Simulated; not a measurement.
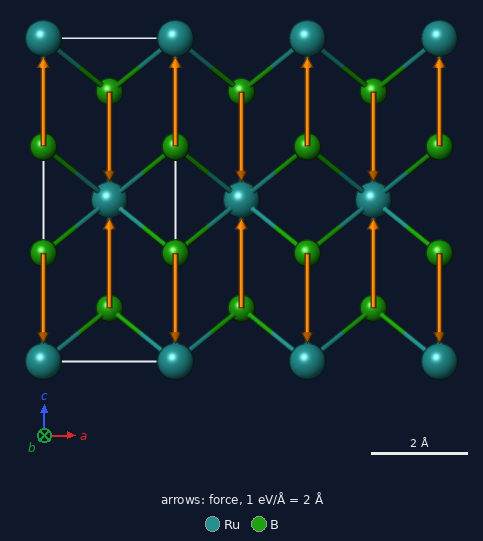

Starting geometry of crystalline B$_{2}$Ru (built on the MoSi2 type) with the computed forces as orange arrows. A ball-and-stick model of the conventional cell (2 times the calculation's cell), repeated 3 × 1 × 1 with one cell outlined, seen along the b axis. Lengths and directions refer to the drawn axes.

All numbers below come from an electronic-structure code, DFT PBEsol, scalar-relativistic, plane waves, PAW.

The input:
```yaml
crystal:
  lattice:
    - [-1.3842905172, 1.3842905172, 3.3881097557]
    - [1.3842905172, -1.3842905172, 3.3881097557]
    - [1.3842905172, 1.3842905172, -3.3881097557]
  atoms:
    - { symbol: Ru, position: [0.0, 0.0, 0.0] }
    - { symbol: B, position: [0.3353, 0.3353, 0.0] }
    - { symbol: B, position: [0.6647, 0.6647, 0.0] }
basis:
  ecutwfc: 420
  ecutrho_ratio: 4
kpoints:
  mp_grid: { grid: [16, 16, 16] }
hamiltonian:
  xc: pbesol
scf:
  occupations: { method: gaussian, width: 0.05 }
output:
  forces: true
  stress: true
  eigenvalues: true
relax:
  f_tol: 0.01
  max_steps: 60
  cell: { stress_tol: 0.04 }
```

Command:
```bash
dft run input.yaml --threads 4 --pin off --max-ram 4096MiB --backend cpu --events-out ev --progress --plain --runs-dir out
```

What follows when this structure is relaxed?

Answer. It isn't relaxed: the largest force vector, on B atoms, is 0.96 eV/Å. The atoms end up moving mostly along the starting forces (cosine between the two patterns 1.00). The largest moves relative to the cell, 0.079 Å, are those of B2 and B3. B3 goes along +c. Ru stays in place. Cell: a = b 2.769 → 2.724 Å (−1.6 %), c 6.776 → 6.812 Å (+0.5 %). Volume −2.7 %. Some distances before and after: Ru1–B2 2.272 → 2.205 Å, Ru1–Ru1 2.769 → 2.724 Å, Ru1–B2 (another image) 2.253 → 2.270 Å. Among the angles between lasting bonds that change: Ru1–B2–Ru1 120.6° → 116.1°, Ru1–B2–Ru1 119.7° → 121.9°, Ru1–B2–Ru1 75.8° → 73.7°. The space group stays I4/mmm (No. 139). After 4 accepted moves (5 points after the start) the energy has fallen by 92.0 meV per cell of the calculation. Largest force component: 0.96 eV/Å at the start, 0.0007 eV/Å at the end. Pressure: −6.25 GPa at the start and −0.02 GPa at the end. The SCF was repeated once at an unchanged geometry on a basis and grid sized afresh for the cell, which shifted the energy by 0.6 meV per cell of the calculation at most. The run took 27 s on 4 threads of Arm Neoverse N1 (shared host), peak memory 0.44 GiB.
